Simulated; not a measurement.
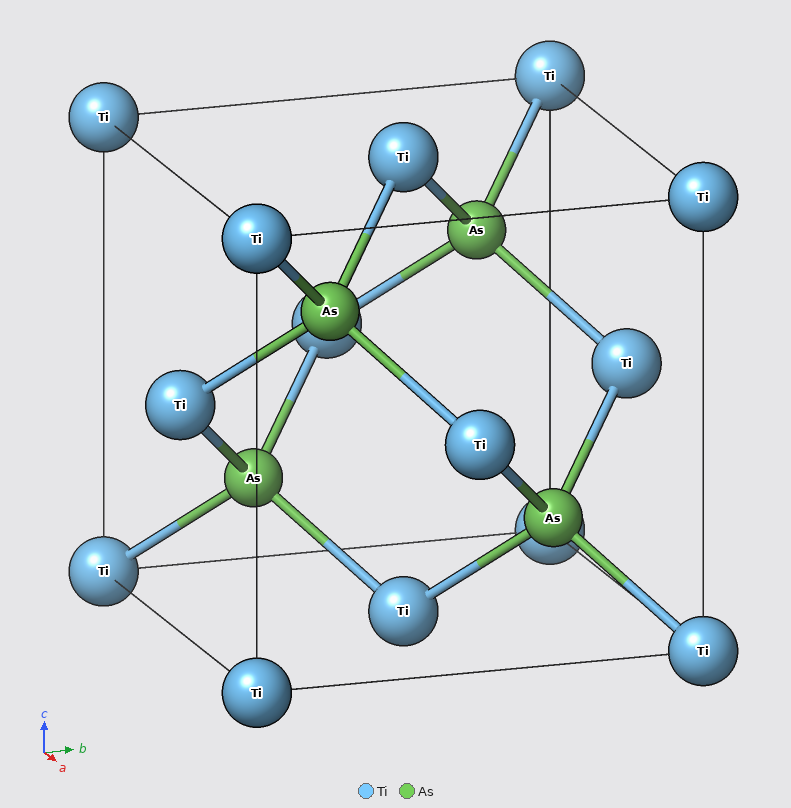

A ball-and-stick rendering, viewed slightly off an axis. The conventional unit cell is drawn as a box. Cell: a = 5.56 Å, b = 5.56 Å, c = 5.56 Å, α = 90.00°, β = 90.00°, γ = 90.00°.

What is drawn is a generated cell, made by putting these elements into a known structure type (the compound may or may not exist in this form); it hasn't been relaxed. It was run through an electronic-structure code as a DFT input.

### What can be read from this drawing?

The solid is TiAs. It is face-centred cubic, space group F-43m (No. 216). Prototype: zinc blende (sphalerite type). The cell has 8 atoms, namely 4 Ti, 4 As. Ti sits among four As in a tetrahedral arrangement at about 2.4 Å. Each As atom has four Ti in a tetrahedral arrangement at about 2.4 Å around it. The bonds build a three-dimensional framework.

Run with an electronic-structure code, DFT, PAW plane waves, PBE+U and these settings: plane waves up to 420 eV, k-points about 0.28 Å⁻¹ apart, Gaussian smearing of 0.093 eV, U_eff = 2.60 eV on Ti d, collinear spins.

### Which atoms carry magnetic moments in this run, and how do they order?

The state reached is ferromagnetic. Sizes: Ti 0.7 to 0.9 μB; net moment 1.9 μB in the run's cell of 4 atoms.

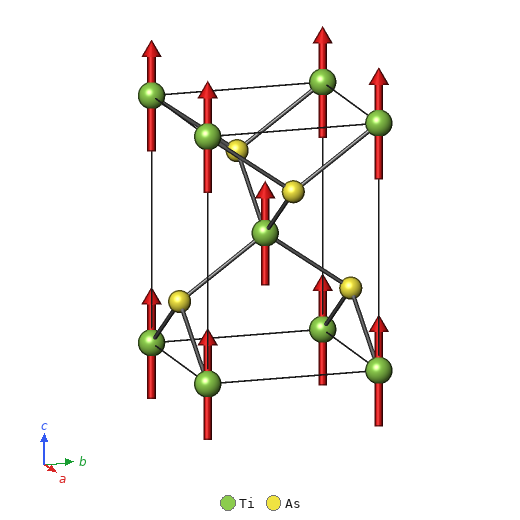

Site moments above 0.25 μB as arrows, small induced ones on non-metal atoms left out (red along the largest or up, blue against, purple across). The run's cell of 4 atoms is drawn, so axes and origin can differ from the first picture.

### What does the calculation say: metal or gapped?

A metal: bands cross the Fermi level.

### Give the Bader charge of each element.

Ti +1.37 to +1.41 e; As -1.39 e.

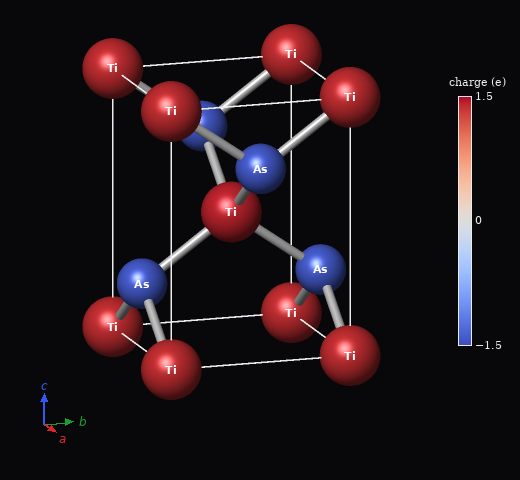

The atoms coloured by those charges. The run's cell of 4 atoms is drawn, so axes and origin can differ from the first picture.

### Has the structure come to rest?

No. The largest force is 0.18 eV/Å, on As. The pressure is 15.7 GPa, so the cell would expand.

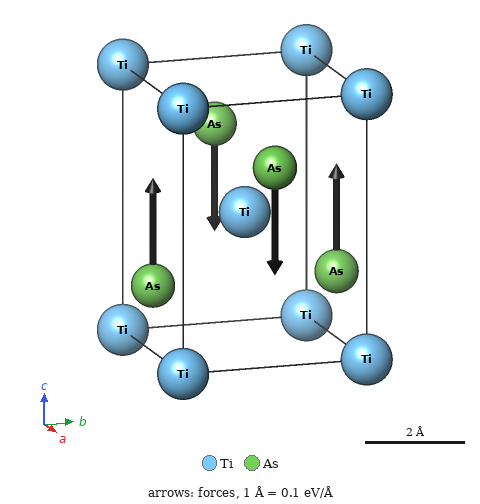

The forces as arrows. The run's cell of 4 atoms is drawn, so axes and origin can differ from the first picture.

Timing: the run behind this (4 atoms in its input) took 1.8 min on one thread (processor not recorded). The program was a development build.
